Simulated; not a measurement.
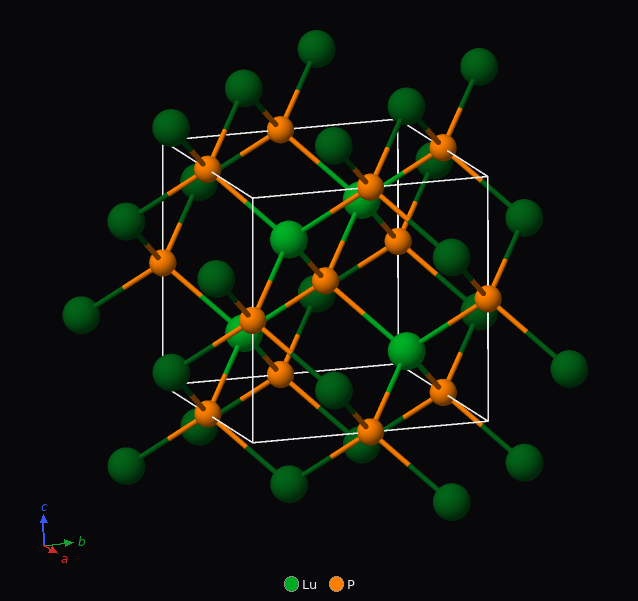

The crystal in a ball-and-stick representation, seen slightly off an axis. The outline marks the drawn cell (a repeat of the simulation cell). Periodic images bonded to atoms of the box are shown as well, in fainter colours.

LuP, a = 6.131 Å, b = 6.131 Å, c = 6.131 Å, α = 90.12°, β = 90.12°, γ = 90.12°. Strictly the space group is R3m (No. 160, within 0.01 Å). It is a distorted form of a face-centred cubic structure, space group F-43m (No. 216) within 0.25 Å: zinc blende (sphalerite type). The model was built from a structure type filled with these elements by a generator (whether the compound takes this form wasn't checked). The cell was then strained or its atoms displaced on purpose. It was the input of a calculation with the program.

This one geometry was computed with an electronic-structure code (DFT, plane waves, PAW) at three levels of theory: r2SCAN, HSE06 and PBE. It was relaxed with r2SCAN and then strained.

Question: How does the band gap change with the level of theory?

Answer: PBE: a gap of 1.67 eV, direct; r2SCAN: a gap of 1.97 eV, direct; HSE06: a gap of 2.42 eV, direct.

Question: Collect the results in a table.

Answer:
| level | cutoff (eV) | k-mesh of the run's cell | gap (eV) | pressure (GPa) |
| --- | --- | --- | --- | --- |
| r2SCAN | 500 | 8×8×8 | 1.97 | 0.2 |
| HSE06 | 420 | 6×6×6 | 2.42 | 1.2 |
| PBE | 420 | 8×8×8 | 1.67 | 0.9 |

Gaps are taken on the k-mesh, the band path or extra points of each run.

Wall time of the runs with 2 atoms in the input: PBE single point, 3 s; r2SCAN single point, 9.5 s; HSE06 single point, 67 s. They ran on 4 threads (processor not recorded). Launch command: `dft run input.yaml --threads 4 --pin off --max-ram 3686MiB --backend cpu --events-out ev --progress --plain --runs-dir out`. This isn't a like-for-like benchmark. The program was a development build.
